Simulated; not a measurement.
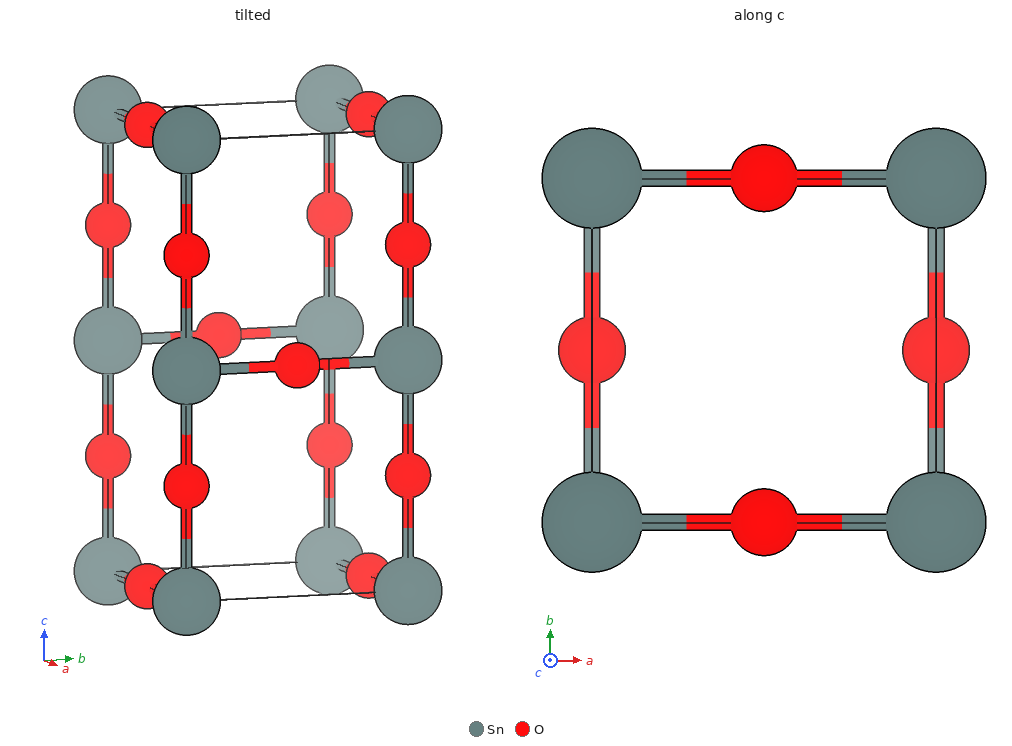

View slightly off an axis and along the c axis, drawn as a ball-and-stick model. Thin lines show the conventional unit cell, with boundary atoms drawn in all their periodic places. Cell: a = 3.95 Å, b = 3.95 Å, c = 7.83 Å, α = 90.00°, β = 90.00°, γ = 90.00°.

The model was built from a structure type filled with these elements by a generator (whether the compound takes this form wasn't checked). Earlier steps of the study may have refined or changed the cell and positions. An electronic-structure calculation with the program was run on it.

### Characterise what is shown.

Its composition is SnO$_{2}$. The structure has P4_2/mmc (No. 131) symmetry and a primitive tetragonal lattice. It has 6 atoms to the cell (2 Sn, 4 O). Each Sn atom is coordinated by four O in a square planar arrangement at about 2.0 Å. O is surrounded by two Sn in a linear arrangement at about 2.0 Å. The bonds build a three-dimensional framework.

Computational set-up: unnamed code, DFT PBE, scalar-relativistic, plane waves, PAW, wavefunction cutoff 420 eV, a 10×10×6 mesh of k-points, Gaussian smearing of 0.1 eV, no spin polarisation.

### What is the electronic character?

No gap: in this calculation bands cross the Fermi level.

### Give the Bader charge of each element.

Sn +2.28 e; O -1.14 e.

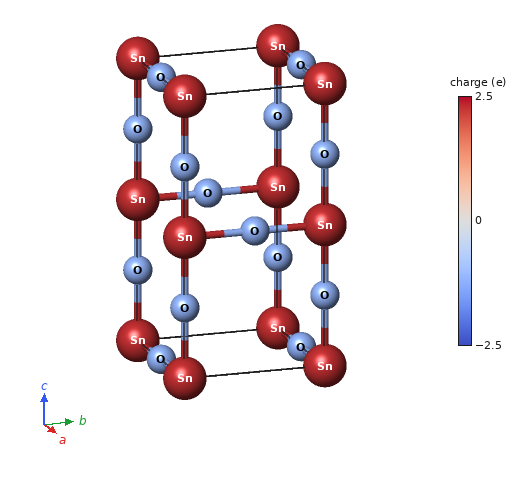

The atoms coloured by those charges. The run's cell of 6 atoms is drawn.

### Is this the optimised geometry for these settings?

Yes. All forces vanish to within 0.01 eV/Å. The pressure is 0.0 GPa, close to zero.

The PBE single point behind this (6 atoms in its input) took 2 min (wall time) on one thread of Arm Neoverse V2, with a peak memory of 0.67 GiB. Launch command: `dft run input.yaml --threads 1 --pin off --max-ram 2048MiB --backend cpu --events-out ev --progress --plain --runs-dir out`. The host was shared with other jobs. The program was a development build.
